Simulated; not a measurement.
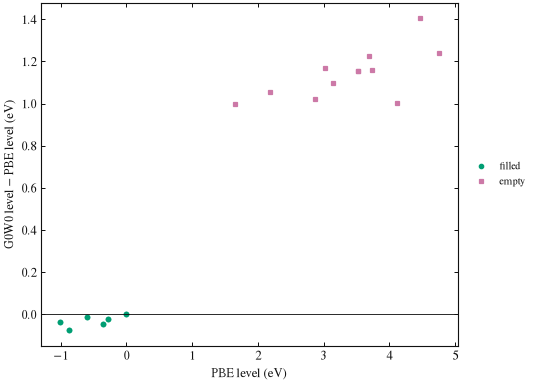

Change of each level from PBE to G0W0 against its PBE energy, both sets counted from their own valence top.

System: rocksalt BaTe, space group Fm-3m (No. 225), 2 atoms in the primitive cell, relaxed with r2SCAN; cubic a = 7.065 Å. Starting point: PBE, built-in PAW set, no spin polarisation, no spin-orbit coupling, 4×4×4 k mesh, 420 eV cutoff, fixed occupations. Many-body step: G0W0 with empty bands 263, screening cutoff 120 eV and frequency treatment contour deformation.

**By how much does the gap open?**

Over the k points that were corrected, the smallest gap goes from 1.65 eV in PBE (Γ to X) to 2.65 eV in G0W0 (Γ to X), a change of +1.00 eV (+61 %).

**Is the correction a rigid shift of the empty levels?**

Counted from the valence top, the lowest empty level moves by +1.00 eV at X, +1.02 eV at Γ and +1.15 eV at W; over the 6 points that were corrected the shifts run from +1.00 to +1.15 eV: a spread of 0.15 eV on a mean of 1.05 eV, so one scissor shift describes this level well. Only two empty levels a point were corrected, so a higher one could drop under them.

**What are the quasiparticle weights at the band edges?**

The quasiparticle weight (renormalisation factor) lies between 0.74 and 0.79 for the top filled and first empty levels.

| k point | PBE direct gap (eV) | G0W0 direct gap (eV) |
| --- | --- | --- |
| X | 2.00 | 3.05 |
| Γ | 2.87 | 3.89 |
| W | 4.39 | 5.62 |

Spin-orbit coupling is left out, which matters for Ba and Te. The k mesh is thin for GW. Bands, cutoffs and mesh are finite, so these values aren't at the basis limit.

Run time: the run behind this (2 atoms in its input) took 33 s of wall time on 2 threads of Arm Neoverse V2, with a peak memory of 0.56 GiB. The command was `dft run input.yaml --threads 2 --pin off --max-ram 2211MiB --backend cpu --events-out ev --progress --plain --runs-dir out`. The host was shared, and the program was a development build.
